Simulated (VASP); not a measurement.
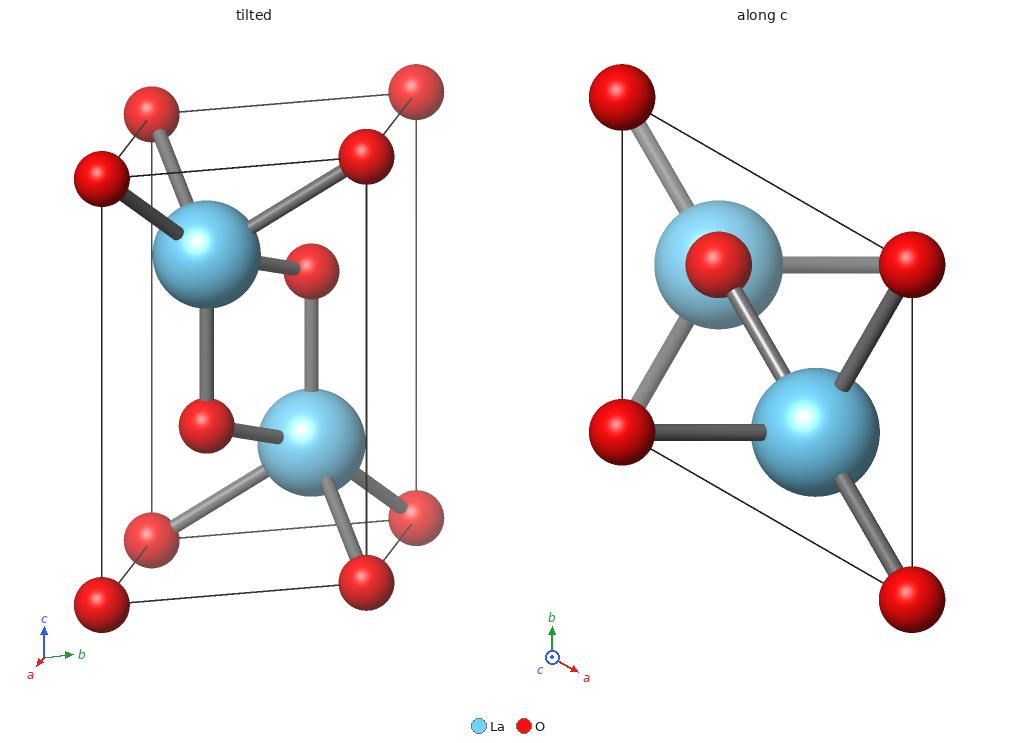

La₂O₃, space group P-3m1 (No. 164), a = 3.938 Å, b = 3.938 Å, c = 6.136 Å, α = 90.00°, β = 90.00°, γ = 120.00°. Structure drawing (ball-and-stick), viewed slightly off an axis and along the c axis. The parallelepiped is the conventional unit cell. This one geometry was run with four functionals. The cell is a cell made by a generator, which needn't be a real form of the compound. The cell was built by a generator and isn't the measured one.

Alike in all runs: VASP 6.6.1; cutoff 520 eV; k mesh 8 × 8 × 5 on the run's cell of 5 atoms; occupations gaussian, width 0.05 eV; no spin polarisation; no spin-orbit coupling. LDA runs use LDA potentials, the others PBE ones.

| level | pressure (GPa) | gap (eV) |
| --- | --- | --- |
| LDA | -7.3 | 3.76 |
| r2SCAN | -0.9 | 4.32 |
| SCAN | ? | ? |
| PBEsol | -4.2 | 3.83 |

### Fill in the row of SCAN.

Pressure -1.7 GPa; gap 4.31 eV. That is between PBEsol and r2SCAN in pressure.

### Order the levels by the equilibrium volume that these pressures point to, smallest first.

LDA (-7.3 GPa), PBEsol (-4.2 GPa), SCAN (-1.7 GPa), r2SCAN (-0.9 GPa). A higher pressure at one volume points to a larger equilibrium volume, as long as the bulk moduli are alike; rows a few tenths of a GPa apart can't be told apart.

Gaps are the least found among the computed k-points; where the band edges lie elsewhere, the true gap is smaller, at times by an eV.

Caveat: rows whose functional differs from that of their potentials carry a shift in pressure and volume, which can reorder them; semilocal functionals give gaps below the measured ones.

Wall times with 5 atoms in the input: LDA single point, 82 s; PBEsol single point, 95 s; r2SCAN single point, 5.5 min; SCAN single point, 5.9 min. They ran on one MPI rank of Intel Xeon Platinum 8488C (Sapphire Rapids). Launch command: `mpirun -np 1 vasp_std > vasp.out`. The times give a sense of scale, and aren't a controlled comparison. The hosts were shared, so the times are rough.
